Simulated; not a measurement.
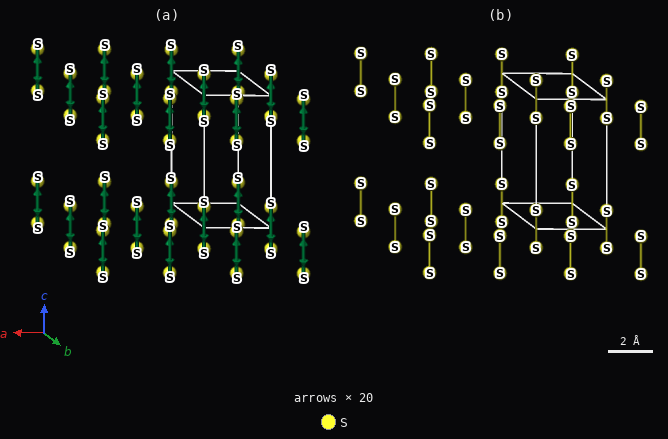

The structure of solid S (a generated structure, set up in P6/mmm) (coarse preliminary run) before (left) and after (right) a relaxation, at one scale. The green arrows give the displacements (the part carried along by the change of the cell is left out), 20 times their true length.

The picture is a ball-and-stick view of the cell of the calculation, repeated 3 × 2 × 1 with one cell outlined, seen from a free direction.

The calculation used an electronic-structure code, DFT PBE, scalar-relativistic, plane waves, PAW.

Input
```yaml
crystal:
  lattice:
    - [3.05140834, 0.0, 0.0]
    - [-1.52570417, 2.64259714, 0.0]
    - [0.0, 0.0, 6.65872745]
  atoms:
    - { symbol: S, position: [0.0, 0.0, 0.84102318] }
    - { symbol: S, position: [0.0, 0.0, 0.15897682] }
basis:
  ecutwfc: 420
kpoints:
  mp_grid: { grid: [6, 6, 4] }
hamiltonian:
  xc: pbe
scf:
  occupations: { method: gaussian, width: 0.1 }
  lower_state_search: "off"
output:
  forces: true
  stress: true
  eigenvalues: true
relax:
  adjacent_minimum: "off"
  f_tol: 0.04
  max_steps: 70
  cell: { stress_tol: 0.4 }
```

Command:
```bash
dft run input.yaml --threads 1 --pin off --max-ram 2560MiB --backend cpu --events-out ev --progress --plain --runs-dir out
```

Q: Summarise the run.

A: Over 3 accepted moves (5 points after the start) the energy falls by 316 meV per atom. Largest force component: 3.6 eV/Å at the start, 0.00099 eV/Å at the end. Pressure: −4.96 GPa at the start and 0.01 GPa at the end. The line search rejected the trial step at point 2 of the run, counted from 0. The SCF was repeated once at an unchanged geometry on a basis and grid sized afresh for the cell, which shifted the energy by 0.2 meV per atom at most. The largest moves relative to the cell, 0.091 Å, are those of S1 and S2. S1 goes along +c. Cell: a = b 3.051 → 3.216 Å (+5.4 %), c 6.659 → 6.529 Å (−1.9 %). Volume +8.9 %. Some distances before and after: S1–S2 2.117 → 1.893 Å. The space group stays P6/mmm (No. 191). The run took 4.8 s on 1 thread of Arm Neoverse V2 (shared host), peak memory 0.28 GiB.
